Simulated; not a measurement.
# Calculations on TaSi$_{2}$

## 1. Relaxation

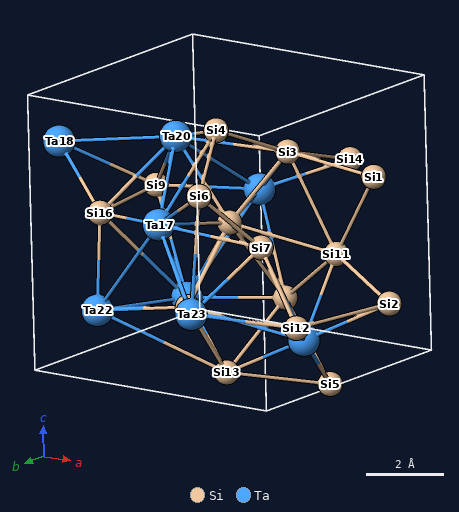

This is the input geometry for a relaxation of an amorphous cell of composition TaSi2 (coarse preliminary run). The picture is a ball-and-stick view of the cell of the calculation (origin shifted), seen from a free direction.

Case: the quenched liquid.

Method: DFT PBE, scalar-relativistic, plane waves, PAW.

The input:
```yaml
crystal:
  lattice:
    - [7.238949, -0.078963, -0.113991]
    - [-0.078963, 7.514851, 0.025597]
    - [-0.113991, 0.025597, 7.397773]
  atoms:
    - { symbol: Si, position: [0.4965029248, 0.7507934501, 0.4424970424] }
    - { symbol: Si, position: [0.5648020079, 0.7712427153, 0.9966778843] }
    - { symbol: Si, position: [0.320582415, 0.0196071954, 0.5676832394] }
    - { symbol: Si, position: [0.9635239381, 0.9518094919, 0.5770389864] }
    - { symbol: Si, position: [0.7121906628, 0.3430852955, 0.8528841629] }
    - { symbol: Si, position: [0.791095823, 0.8267780469, 0.2834182214] }
    - { symbol: Si, position: [0.111670362, 0.9066529149, 0.1632256585] }
    - { symbol: Si, position: [0.2199851961, 0.2408912189, 0.3440288745] }
    - { symbol: Si, position: [0.1736123112, 0.6101568699, 0.5563072257] }
    - { symbol: Si, position: [0.5641537535, 0.3938903916, 0.1564926855] }
    - { symbol: Si, position: [0.5288534109, 0.032004712, 0.2293560466] }
    - { symbol: Si, position: [0.1715104011, 0.7891791411, 0.8528674832] }
    - { symbol: Si, position: [0.3379485495, 0.444527396, 0.8619123997] }
    - { symbol: Si, position: [0.6706697212, 0.1303936414, 0.6168401377] }
    - { symbol: Si, position: [0.0778295696, 0.3089354281, 0.0311548962] }
    - { symbol: Si, position: [0.8507921493, 0.5055784377, 0.3837625576] }
    - { symbol: Ta, position: [0.8661291406, 0.177465512, 0.2695710485] }
    - { symbol: Ta, position: [0.7880337628, 0.6529805134, 0.6670015072] }
    - { symbol: Ta, position: [0.4693424225, 0.3995149773, 0.537921385] }
    - { symbol: Ta, position: [0.0346731965, 0.2940717316, 0.6412800834] }
    - { symbol: Ta, position: [0.4217090259, 0.0919118576, 0.9133091445] }
    - { symbol: Ta, position: [0.8960670733, 0.599961758, 0.0562431184] }
    - { symbol: Ta, position: [0.8701983905, 0.0016281592, 0.9053952509] }
    - { symbol: Ta, position: [0.2837161298, 0.5962018766, 0.1603374069] }
  symmetry: { detect: false }
basis:
  ecutwfc: 420
kpoints:
  mp_grid: { grid: [2, 2, 2], shift: [0.5, 0.5, 0.5] }
hamiltonian:
  xc: pbe
scf:
  occupations: { method: gaussian, width: 0.1 }
  lower_state_search: "off"
output:
  forces: true
  stress: true
  eigenvalues: true
relax:
  adjacent_minimum: "off"
  f_tol: 0.04
  max_steps: 70
  cell: { stress_tol: 0.3 }
```

Run as
```bash
dft run input.yaml --threads 2 --pin off --max-ram 5120MiB --backend cpu --events-out ev --progress --plain --runs-dir out
```

> Where does the relaxation end?

The largest move relative to the cell is that of Si8, 0.96 Å along [−1 3 −1]. By element the largest moves are Si 0.96 Å, Ta 0.79 Å. Cell: a 7.240 → 6.422 Å (−11.3 %), b 7.515 → 7.589 Å (+1.0 %), c 7.399 → 7.637 Å (+3.2 %), α 89.6° → 89.4°, β 91.8° → 89.5°, γ 91.2° → 90.3°. Volume −7.5 %. Near-neighbour distances that change, for instance: Si6–Ta24 4.107 → 2.674 Å, Si16–Ta24 4.442 → 3.236 Å, Si1–Si2 4.118 → 2.957 Å, Si3–Ta17 4.710 → 3.624 Å. New near contacts form: Si6–Ta24 (4.11 → 2.67 Å), Ta21–Ta23 (4.03 → 3.36 Å). Bond angles that change, for instance: Si6–Si1–Si9 167.0° → 119.7°, Ta17–Si8–Ta24 102.0° → 148.7°, Si3–Si8–Si15 148.7° → 105.9°. After 20 accepted moves (23 points after the start) the energy has fallen by 169 meV per atom. Largest force component left free by the constraints: 1.3 eV/Å at the start, 0.039 eV/Å at the end. Pressure: −6.29 GPa at the start and 0.02 GPa at the end. The line search rejected the trial steps at points 17, 20 of the run, counted from 0. At 1 point the geometry stayed and the basis and grid were re-selected for the new cell (energy shift of less than 0.05 meV per atom at most each time). Cost: 95 s on 2 threads of AMD EPYC 9R45 96-Core Processor (Zen 5) (shared host), peak memory 0.86 GiB.

History of the run:

```csv
step,"E − E(0), meV/atom","largest force component, eV/Å","pressure, GPa","volume, Å³/atom",note
0,0.00,1.3423,-6.29,16.762,
1,-70.75,1.0584,5.86,15.193,
2,-103.04,0.5194,1.66,15.383,
3,-109.93,0.2126,0.06,15.496,
4,-112.95,0.3731,0.05,15.566,
5,-117.62,0.2596,-0.06,15.570,
6,-124.03,0.3029,-0.09,15.589,
7,-130.16,0.3120,0.25,15.561,
8,-137.56,0.3648,0.54,15.538,
9,-140.11,0.5029,0.74,15.552,
10,-151.46,0.2846,0.37,15.553,
11,-159.02,0.3621,0.16,15.555,
12,-164.22,0.2580,0.29,15.508,
13,-166.15,0.1648,-0.02,15.536,
14,-167.04,0.1647,-0.20,15.535,
15,-167.63,0.0892,0.10,15.492,
16,-167.79,0.0984,0.05,15.495,
17,-167.02,0.2389,-0.19,15.528,rejected
18,-168.43,0.0655,-0.03,15.504,
19,-168.94,0.0743,-0.02,15.506,
20,-168.80,0.1499,0.02,15.512,rejected
21,-169.17,0.0656,0.01,15.503,
22,-169.34,0.0392,0.02,15.506,
23,-169.32,0.0391,0.02,15.506,"same geometry, new basis"
```

The structure at the end:

```
CELL_PARAMETERS angstrom
6.42206 -0.02478 0.02282
-0.01232 7.58863 0.03828
0.04278 0.03816 7.63633
ATOMIC_POSITIONS crystal
Si 0.52123 0.74854 0.54641
Si 0.56977 0.78553 0.92901
Si 0.33540 0.07276 0.48320
Si 0.01198 0.94427 0.57103
Si 0.72345 0.33576 0.85106
Si 0.72940 0.81653 0.28585
Si 0.08507 0.88163 0.18869
Si 0.18473 0.36076 0.31420
Si 0.18470 0.62274 0.51692
Si 0.55984 0.33966 0.13750
Si 0.47312 0.02181 0.18206
Si 0.18481 0.78298 0.88944
Si 0.31073 0.46397 0.88751
Si 0.67612 0.08390 0.61225
Si 0.07304 0.25803 0.02523
Si 0.79791 0.49922 0.39526
Ta 0.85030 0.15876 0.30289
Ta 0.85509 0.64315 0.70520
Ta 0.48294 0.38630 0.57739
Ta 0.03405 0.29640 0.63337
Ta 0.38718 0.11207 0.86048
Ta 0.89194 0.57881 0.07358
Ta 0.88050 0.00514 0.89431
Ta 0.38231 0.64056 0.20436
```

After the run, drawn alike:

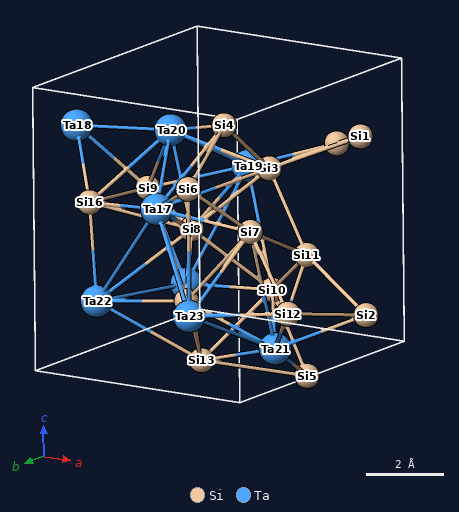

Limits of the set-up: the periodic images lie only 7.2 Å apart, so the values are limited by the cell's size.

## 2. Dynamics

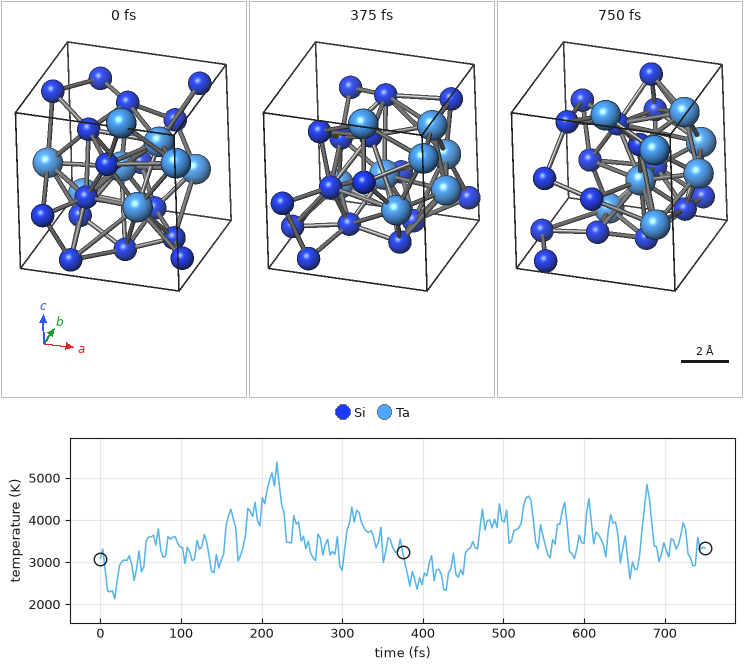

First-principles dynamics of an amorphous cell of composition TaSi2 (24 atoms in the cell), 750 fs long. Frames and the history of the run. A ball-and-stick model of the simulation cell, seen from a free direction. Atoms that leave the cell re-enter on the other side. Bonds to atoms that aren't drawn are left out.

These are results of DFT PBE, scalar-relativistic, plane waves, PAW, not measurements. Set-up: plane-wave cutoff 420 eV; k-point mesh 1 × 1 × 1; Fermi-Dirac smearing 0.278 eV; set temperature 3220 K; time step 3 fs.

**Describe the run.**

In the second half of the run the atoms are, in the root-mean-square, this far from where they began (common drift taken out): Si 1.65 Å, Ta 1.01 Å. That is a large part of the typical shortest distance between atoms in the first frame, about 2.3 Å and still growing: the atoms leave their places as in a liquid. Bond changes: 14 Si–Si contacts open and close in turn; 27 Si–Si bonds form between 63 fs and 750 fs; 26 Si–Si bonds break between 117 fs and 738 fs. The mean temperature in the second half is 3440 K (standard deviation 551 K). The potential energy in the second half lies on average 40.0 meV per atom below the first frame. The mean pressure there is 9.4 GPa.

Limits of the set-up: the periodic images lie only 7.2 Å apart, so the values are limited by the cell's size.

## 3. Dynamics

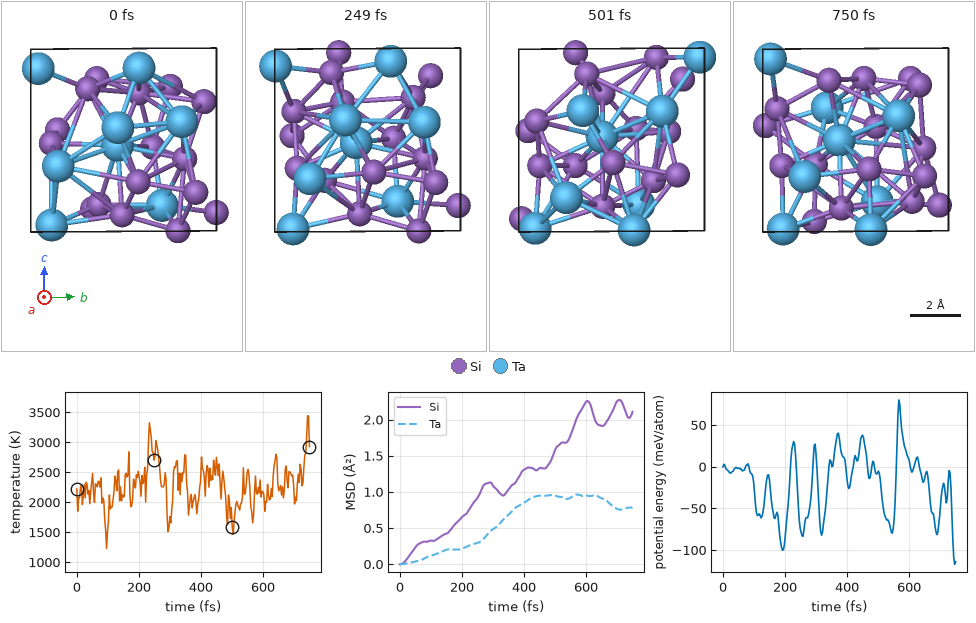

A Born-Oppenheimer molecular dynamics run of an amorphous cell of composition TaSi2 (24 atoms in the cell), 750 fs long. It starts from the last geometry of an earlier run, with fresh velocities. Frames and the history of the run. The picture is a ball-and-stick view of the simulation cell, seen along the a axis. Atoms that leave the cell re-enter on the other side. Bonds to atoms that aren't drawn are left out.

Level of theory: DFT PBE, scalar-relativistic, plane waves, PAW. Run with plane-wave cutoff 420 eV; k-point mesh 1 × 1 × 1; Fermi-Dirac smearing 0.2 eV; set temperature 2320 K; time step 3 fs.

Question: What happens in this trajectory?

Answer: In the second half of the run the atoms are, in the root-mean-square, this far from where they began (common drift taken out): Si 1.33 Å, Ta 0.94 Å. Against the typical shortest distance between atoms in the first frame, about 2.4 Å these are large excursions, but over 750 fs one can't yet tell strong vibration from the start of diffusion. 2 of the 24 free atoms end more than three quarters of that spacing from the start. Bond changes: 20 Si–Si bonds form between 96 fs and 738 fs; 20 Si–Si bonds break between 102 fs and 615 fs; 7 Si–Si contacts open and close in turn. The mean temperature in the second half is 2277 K (standard deviation 334 K). The potential energy in the second half lies on average 14.8 meV per atom below the first frame. The mean pressure there is 4.8 GPa.

Limits of the set-up: the periodic images lie only 7.2 Å apart, so the values are limited by the cell's size.
